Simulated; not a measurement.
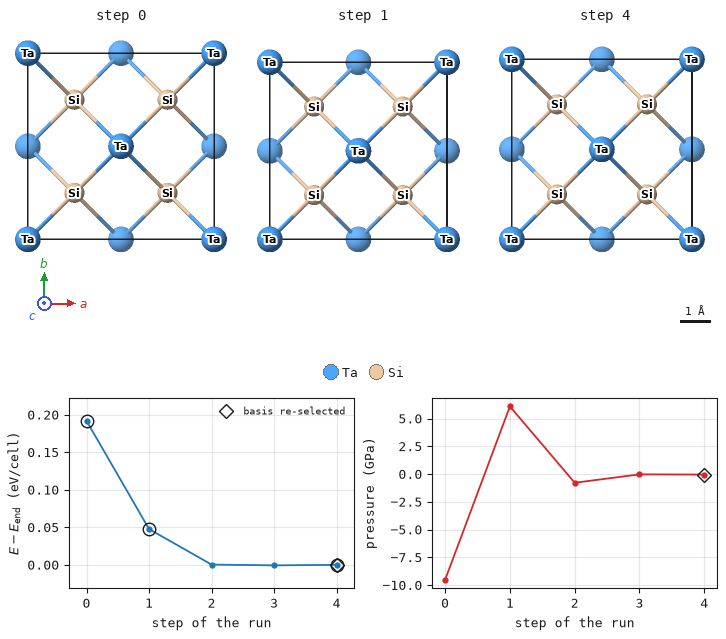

Frames of a relaxation of crystalline TaSi₂ (a generated structure, set up in Fm-3m) (coarse preliminary run), marked on the history of the run. The picture is a ball-and-stick view of the conventional cell (4 times the calculation's cell), seen along the c axis. Lengths and directions refer to the drawn axes.

Method: DFT PBE, scalar-relativistic, plane waves, PAW.

The input:
```yaml
crystal:
  lattice:
    - [0.0, 3.13475275, 3.13475275]
    - [3.13475275, 0.0, 3.13475275]
    - [3.13475275, 3.13475275, 0.0]
  atoms:
    - { symbol: Ta, position: [0.0, 0.0, 0.0] }
    - { symbol: Si, position: [0.25, 0.25, 0.25] }
    - { symbol: Si, position: [0.75, 0.75, 0.75] }
basis:
  ecutwfc: 420
kpoints:
  mp_grid: { grid: [6, 6, 6] }
hamiltonian:
  xc: pbe
scf:
  occupations: { method: gaussian, width: 0.1 }
  lower_state_search: "off"
output:
  forces: true
  stress: true
  eigenvalues: true
relax:
  adjacent_minimum: "off"
  f_tol: 0.04
  max_steps: 70
  cell: { stress_tol: 0.4 }
```

Command:
```bash
dft run input.yaml --threads 1 --pin off --max-ram 2560MiB --backend cpu --events-out ev --progress --plain --runs-dir out
```

Q: What happens along the run?

A: No atom moves by more than 0.005 Å relative to the cell. The volume changes by −9.6 %, with a = b = c 6.270 → 6.062 Å (−3.3 %). Among the contacts that change: Ta1–Si2 2.715 → 2.625 Å. The space group stays Fm-3m (No. 225). The energy falls by 0.192 eV per cell of the calculation in 3 accepted moves (4 points after the start). All forces vanish by symmetry, so only the cell relaxes. Pressure: −9.52 GPa at the start and −0.04 GPa at the end. At 1 point the geometry stayed and the basis and grid were re-selected for the new cell (energy shift of 0.6 meV per cell of the calculation at most each time). Energy changes below include the shifts from bases selected anew. From step 0 to 1: volume −13.9 %, energy −0.144 eV per cell of the calculation. From step 1 to 4: volume +5.0 %, energy −47.7 meV per cell of the calculation.

```csv
step,"E − E(0), meV/atom","pressure, GPa","volume, Å³/atom",note
0,0.00,-9.52,20.536,
1,-48.07,6.10,17.677,
2,-63.85,-0.78,18.693,
3,-64.19,-0.02,18.568,
4,-63.97,-0.04,18.568,"same geometry, new basis"
```

Cost: a run of the PBE cell relaxation behind this (3 atoms in its input) took 6.2 s of wall time on one thread of Arm Neoverse V2, with a peak memory of 0.31 GiB. The host was shared, and the program was a development build.
